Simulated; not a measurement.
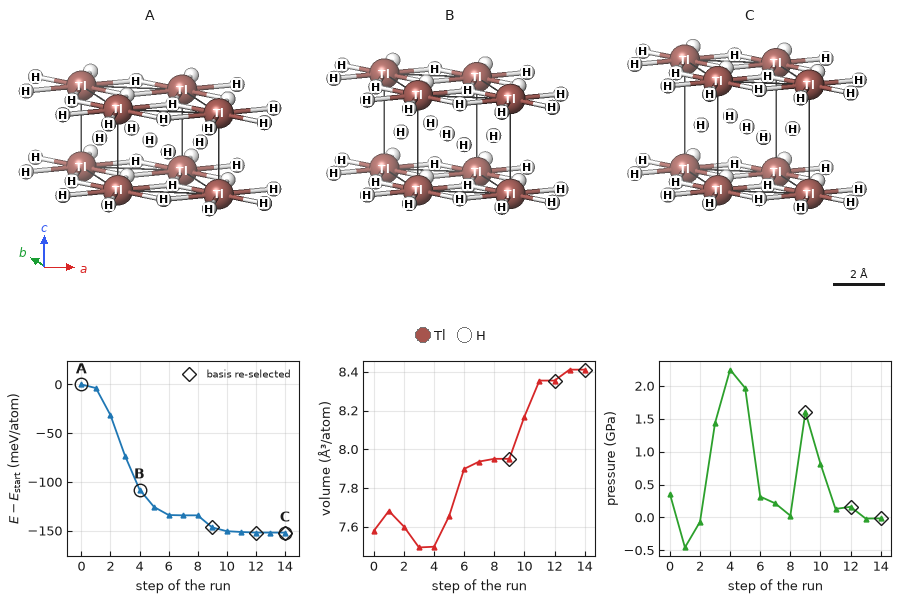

Frames of a relaxation of crystalline TlH5 (a generated structure, set up in P6/mmm) (coarse preliminary run), marked on the history of the run. Style: ball-and-stick. Shown: the cell of the calculation, slightly off an axis.

Level of theory: DFT PBE, scalar-relativistic, plane waves, PAW.

Input
```yaml
crystal:
  lattice:
    - [4.0045797164, 0.0, 0.0]
    - [-2.0022898582, 3.4680677659, 0.0]
    - [0.0, 0.0, 3.274131469]
  atoms:
    - { symbol: Tl, position: [0.0, 0.0, 0.0] }
    - { symbol: H, position: [0.3333333333, 0.6666666667, 0.0] }
    - { symbol: H, position: [0.6666666667, 0.3333333333, 0.0] }
    - { symbol: H, position: [0.5, 0.0, 0.5] }
    - { symbol: H, position: [0.5, 0.5, 0.5] }
    - { symbol: H, position: [0.0, 0.5, 0.5] }
basis:
  ecutwfc: 420
kpoints:
  mp_grid: { grid: [6, 6, 6] }
hamiltonian:
  xc: pbe
scf:
  occupations: { method: gaussian, width: 0.1 }
  lower_state_search: "off"
output:
  forces: true
  stress: true
  eigenvalues: true
relax:
  adjacent_minimum: "off"
  f_tol: 0.04
  max_steps: 70
  cell: { stress_tol: 0.4 }
```

Run as
```bash
dft run input.yaml --threads 1 --pin off --max-ram 2048MiB --backend cpu --events-out ev --progress --plain --runs-dir out
```

Q: Describe the path.

A: Over 11 accepted moves (14 points after the start) the energy falls by 152 meV per atom. All forces vanish by symmetry, so only the cell relaxes. The pressure goes from 0.36 to −0.01 GPa. The SCF was repeated 3 times at an unchanged geometry on a basis and grid sized afresh for the cell, which shifted the energy by 12.4 meV per atom at most. No atom moves by more than 0.005 Å relative to the cell. The volume changes by +11.0 %, with a = b 4.005 → 3.630 Å (−9.3 %), c 3.274 → 4.421 Å (+35.0 %). Some distances before and after: Tl1–H2 2.312 → 2.096 Å. The space group stays P6/mmm (No. 191). Energy changes below include the shifts from bases selected anew. From step 0 to 4: volume −1.1 %, energy −108 meV per atom. From step 4 to 14: volume +12.2 %, energy −44.2 meV per atom.

The PBE cell relaxation behind this (6 atoms in its input) took 19 s (wall time) on one thread of Arm Neoverse V1, with a peak memory of 0.3 GiB. The host was shared, and the program was a development build.
